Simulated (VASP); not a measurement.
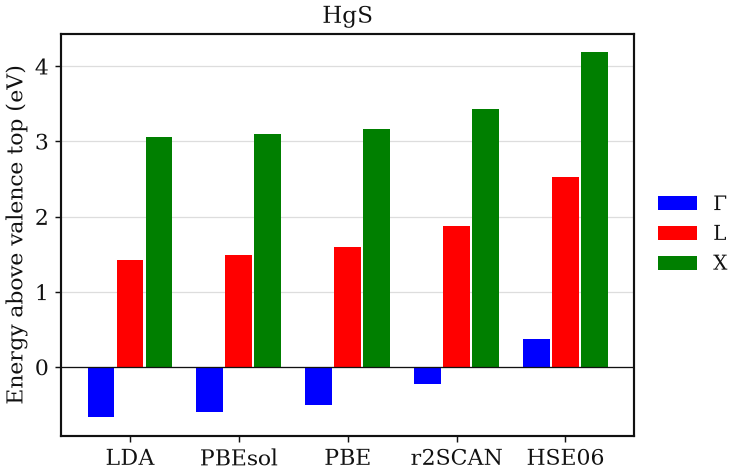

Lowest conduction level at each named k point, counted from the valence-band top at Γ, by several methods on one cell of zincblende HgS, space group F-43m, 2 atoms in the primitive cell, relaxed with r2SCAN; cubic a = 5.930 Å. All runs are without spin-orbit coupling and carry no moments. A negative value at Γ means that the s-like level, then filled, lies under the p-like triplet: the bands are inverted and there is no gap.

Q: Which methods leave a gap at Γ?

A: HSE06 (0.37 eV); under LDA, PBEsol, PBE and r2SCAN the bands are inverted and the gap is closed.

Q: Does HSE06 shift these levels rigidly from PBE?

A: The shifts are +0.87 eV at Γ, +0.94 eV at L and +1.02 eV at X, and at points that aren't plotted +1.04 eV (U) and +1.18 eV (W): over the named points that both runs hold, a spread of 0.31 eV on a mean of 1.01 eV, so one shift describes them only roughly.

Q: How do the methods rank at Γ?

A: From low to high: LDA −0.67, PBEsol −0.60, PBE −0.50, r2SCAN −0.22, HSE06 0.37 eV. Too close to rank are LDA against PBEsol (different potentials).

| method | program | Γ (eV) | L (eV) | X (eV) |
| --- | --- | --- | --- | --- |
| LDA | VASP | −0.67 | 1.43 | 3.06 |
| PBEsol | VASP | −0.60 | 1.49 | 3.10 |
| PBE | VASP | −0.50 | 1.59 | 3.17 |
| r2SCAN | VASP | −0.22 | 1.87 | 3.43 |
| HSE06 | VASP | 0.37 | 2.53 | 4.19 |

Settings. LDA: VASP PAW recommended LDA set, 8×8×8 k mesh, 520 eV cutoff, Fermi-Dirac smearing of 0.02 eV (VASP 6.6.1). PBEsol: VASP PAW recommended PBE set, 8×8×8 k mesh, 520 eV cutoff, Fermi-Dirac smearing of 0.02 eV (VASP 6.6.1). PBE: VASP PAW recommended PBE set, 8×8×8 k mesh, 520 eV cutoff, Fermi-Dirac smearing of 0.02 eV (VASP 6.6.1). r2SCAN: VASP PAW recommended PBE set, 8×8×8 k mesh, 520 eV cutoff, Fermi-Dirac smearing of 0.02 eV (VASP 6.6.1). HSE06: VASP PAW recommended PBE set, 6×6×6 k mesh, 520 eV cutoff, Fermi-Dirac smearing of 0.02 eV (VASP).

Spin-orbit coupling is left out, which matters for Hg. The usual form of HgS is cinnabar. PBEsol, r2SCAN and HSE06: the PAW data sets were made with another functional. HSE06: the k mesh is thin for exact exchange. Whether the bands of zincblende HgS are inverted is disputed; GW and measurements point to a positive gap.

Wall time of the runs with 2 atoms in the input, where recorded: LDA single point, 8.4 s; PBEsol single point, 8.8 s; HSE06 single point, 19 min. They ran on one MPI rank of Intel Xeon 6975P-C. Launch command: `mpirun -np 1 vasp_std`. Each time covers all that its run computed. The hosts were shared, so the times are rough.
